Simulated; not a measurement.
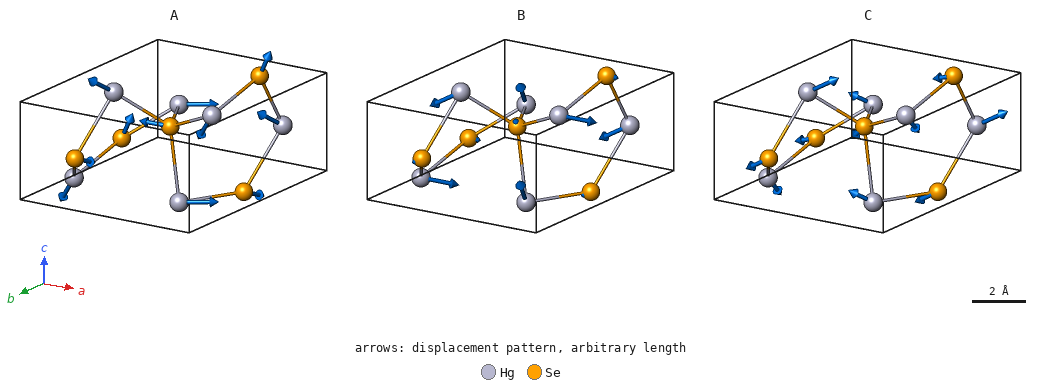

Modes of crystalline HgSe (a generated structure), space group P3₁21 (No. 152), at the zone centre (one member of each degenerate set). Displacements are drawn as blue arrows; their common scale and sign are arbitrary. A ball-and-stick model of the cell of the calculation, seen from a free direction.

Level of theory: DFT PBE, scalar-relativistic, plane waves, PAW.

The frequencies depend somewhat on the k-mesh and the smearing.

Give the symmetry species and the selection rules of each.

Answer. A is A₂, infrared-active by symmetry (41 cm⁻¹). B is A₁, Raman-active by symmetry (17 cm⁻¹). C is E, infrared- and Raman-active by symmetry (62 cm⁻¹). In a metal the free carriers screen the infrared response.

Cost: the PBE phonon run behind this took 9.1 min on 4 threads of Arm Neoverse V2, with a peak memory of 4.4 GiB. The host was shared with other jobs. The program was a development build.
